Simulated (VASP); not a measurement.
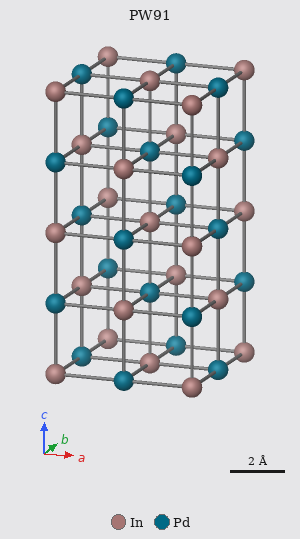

Solid InPd (a generated structure, set up in Fm-3m), relaxed (cell and atoms) with several functionals. The picture shows the result with PW91. Style: ball-and-stick. Shown: the conventional cell (4 times the calculation's cell), repeated 1 × 1 × 2 with one cell outlined, slightly off an axis. Lengths and directions refer to the drawn axes.

Computed with VASP 6.6.1: VASP PAW LDA potentials, recommended; VASP PAW PBE potentials, recommended (each functional with its own set). (plane-wave cutoff 600 eV; k-point mesh 8 × 8 × 8; occupations fermi-dirac; smearing width 0.05 eV; no spin polarisation)

```csv
functional,volume (Å³/atom),a (Å)
LDA,?,?
PW91,20.785,5.499
PBEsol,19.618,5.394
PBE,20.763,5.497
RPBE,21.487,5.560
revPBE,21.278,5.542
BLYP,22.355,5.634
AM05,19.618,5.394
r2SCAN,20.151,5.442
```

### Fill in the missing row.

With LDA the volume is the smallest of the series, below PBEsol (19.618). The calculation gives 19.013 Å³/atom (a = 5.338 Å). In order of volume: LDA < PBEsol ≈ AM05 < r2SCAN < PBE < PW91 < revPBE < RPBE < BLYP; the spread is 17.6 %.

Timing: 9 timed runs behind this (inputs of 2 atoms) took 58 s to 3.6 min of wall time each (median 74 s), on one MPI rank of AMD EPYC 9R45 (Zen 5). Of these: RPBE cell relaxation, 58 s; revPBE cell relaxation, 73 s; LDA cell relaxation, 96 s; r2SCAN cell relaxation, 3.6 min. Each time covers all that its run computed. The hosts were shared with other jobs.
